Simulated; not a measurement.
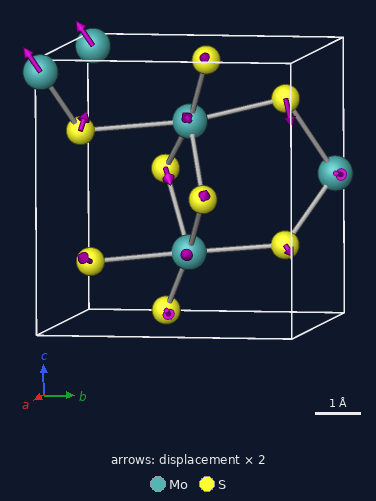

This is a relaxation of a crystal of MoS₂ (built on the MgF2-58 type type). The starting structure is drawn; purple arrows show the displacements (the part carried along by the change of the cell is left out), magnified 2 times.

Style: ball-and-stick. Shown: the cell of the calculation, slightly off an axis.

Case: shaken.

Method: DFT, PBEsol, plane waves, PAW. Settings: plane-wave cutoff 420 eV; k-point mesh 4 × 4 × 4; occupations fermi dirac; smearing width 0.05 eV; no spin polarisation; cell and atoms relaxed; force threshold 0.01 eV/Å; at most 120 steps.

Q: What did the optimiser do to the structure, and how much energy did it gain?

A: The largest moves relative to the cell, 0.35 Å, are those of Mo and S atoms. By element the largest moves are Mo 0.35 Å, S 0.34 Å. The drawn cell changes as follows: a 5.198 → 5.164 Å (−0.6 %), b 5.937 → 5.950 Å (+0.2 %), c 6.268 → 6.208 Å (−0.9 %), α 89.1° → 90.0°, β 88.9° → 90.0°, γ 89.0° → 90.0°; the volume changes by −1.3 %. Near-neighbour distances that change, for instance: Mo–S 2.924 → 2.389 Å, S–S 2.826 → 3.303 Å, S–S 2.862 → 3.303 Å, Mo–S 2.806 → 2.389 Å. Bond angles that change, for instance: Mo–S–Mo 148.1° → 125.8°, S–Mo–S 161.0° → 180.0°, S–Mo–S 161.9° → 180.0°. The space group (tolerance 0.01 Å) goes from P1 (No. 1) to Pnnm (No. 58). After 7 accepted moves (8 points after the start) the energy has fallen by 4.480 eV per cell of the calculation. Largest force component: 4.5 eV/Å at the start, 0.00071 eV/Å at the end. Pressure: 8.80 GPa at the start and −0.01 GPa at the end. At 1 point the geometry stayed and the basis and grid were re-selected for the new cell (energy shift of 0.2 meV per cell of the calculation at most each time).

The PBEsol relaxation behind this (12 atoms in its input) took 45 s on one NVIDIA H100 GPU, with 2 threads of AMD EPYC 7R13 (Zen 3). The host was shared with other jobs. The program was a development build.
